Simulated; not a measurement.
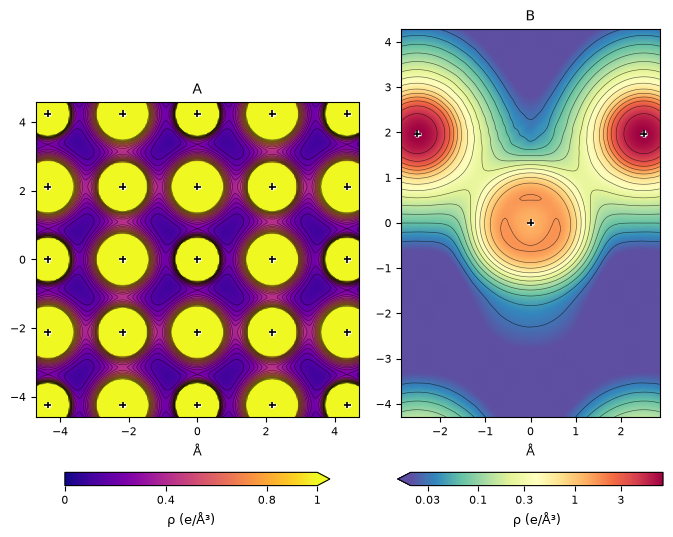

The valence electron density of 2 systems, each on a plane through atoms (crosses mark nuclei in the plane).

Method: DFT, HSE06, plane waves, PAW.

System 1: MgZnO$_{2}$, the (11̄0) plane of the conventional cell. Space group P4/mmm; started from the ordered alloy on rocksalt lattice prototype, which need not be the ambient phase; changed on purpose from its base cell (uniaxial z strain +3.0%); computed pressure about −4 GPa in this cell.

```xyz
4
Lattice="2.9993 0.0000 0.0000 0.0000 2.9993 0.0000 0.0000 0.0000 4.3602" Properties=species:S:1:pos:R:3 pbc="T T T"
Mg    0.0000    0.0000    0.0000
O     0.0000    0.0000    2.1801
Zn    1.4997    1.4997    2.1801
O     1.4997    1.4997    0.0000
```

System 2: LaBi, the (010) plane of the conventional cell. Space group I-4m2; started from the zincblende prototype, which need not be the ambient phase; changed on purpose from its base cell (epitaxial xy strain -4.1%).

```
CELL_PARAMETERS angstrom
3.54367 3.54367 0.00000
-3.54367 3.54367 0.00000
0.00000 0.00000 7.88435
ATOMIC_POSITIONS crystal
La 0.00000 0.00000 0.00000
La 0.50000 0.50000 0.50000
Bi 0.50000 0.00000 0.25000
Bi 0.00000 0.50000 0.75000
```

### Match each panel to its system.

Panel A is system 1, MgZnO$_{2}$: the plane holds Mg, O and Zn. Mg–O (2.12 Å): ρ is about 0.33 e/Å³ halfway. Panel B is system 2, LaBi: the plane holds La and Bi. La–Bi (3.19 Å): ρ at the midpoint is about 0.25 e/Å³.

Timing: of two timed runs behind this (HSE06 single point; inputs of 2 to 4 atoms), the shorter took 30 s of wall time and the longer 37 s, on 4 threads (processor not recorded). Launch command: `dft run input.yaml --threads 4 --pin off --max-ram 3686MiB --backend cpu --events-out ev --progress --plain --runs-dir out`. The program was a development build.
